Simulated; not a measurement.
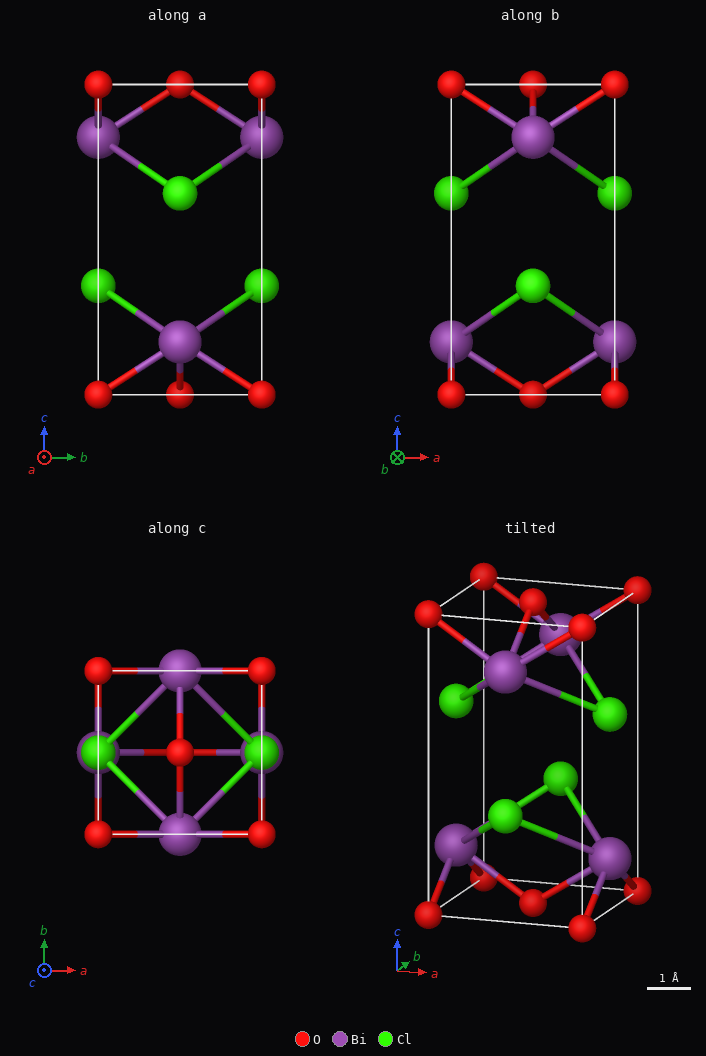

The image is a ball-and-stick drawing of a crystal, viewed along the a axis, along the b axis, along the c axis and slightly off an axis. One conventional unit cell is framed, with atoms on its boundary repeated.

Lattice parameters: a = 3.8867 Å, b = 3.8867 Å, c = 7.3751 Å, α = 90.000°, β = 90.000°, γ = 90.000°.

Q: Give the structure in the form of a CIF with its space group and independent sites, with free fractional coordinates to two decimals.

A:
```cif
data_structure
_symmetry_space_group_name_H-M 'P 4/n m m :1'
_symmetry_Int_Tables_number 129
_cell_length_a 3.8867
_cell_length_b 3.8867
_cell_length_c 7.3751
_cell_angle_alpha 90.000
_cell_angle_beta 90.000
_cell_angle_gamma 90.000
_cell_volume 111.41
loop_
_atom_site_label
_atom_site_type_symbol
_atom_site_symmetry_multiplicity
_atom_site_Wyckoff_symbol
_atom_site_fract_x
_atom_site_fract_y
_atom_site_fract_z
_atom_site_occupancy
O1 O 2 a 0.50 0.50 0.00 1
Bi1 Bi 2 c 0.50 0.00 0.83 1
Cl1 Cl 2 c 0.50 0.00 0.35 1
```

The structure was taken from a structure type filled with these elements by a generator (whether the compound takes this form wasn't checked). Earlier steps of the study may have refined or changed the cell and positions. The program was used for an electronic-structure calculation on it.

At this level of theory the cell isn't at rest (compressed, at 4 GPa), so its distances can differ from those at equilibrium, the more so the softer the solid.

Cost: the run behind this (6 atoms in its input) needed 18 s of wall time on 4 threads of Arm Neoverse V1, with a peak memory of 0.92 GiB. The command was `dft run input.yaml --threads 4 --pin off --max-ram 7372MiB --backend cpu --events-out ev --progress --plain --runs-dir out`. The host was shared, so the time is rough. The program was a development build.
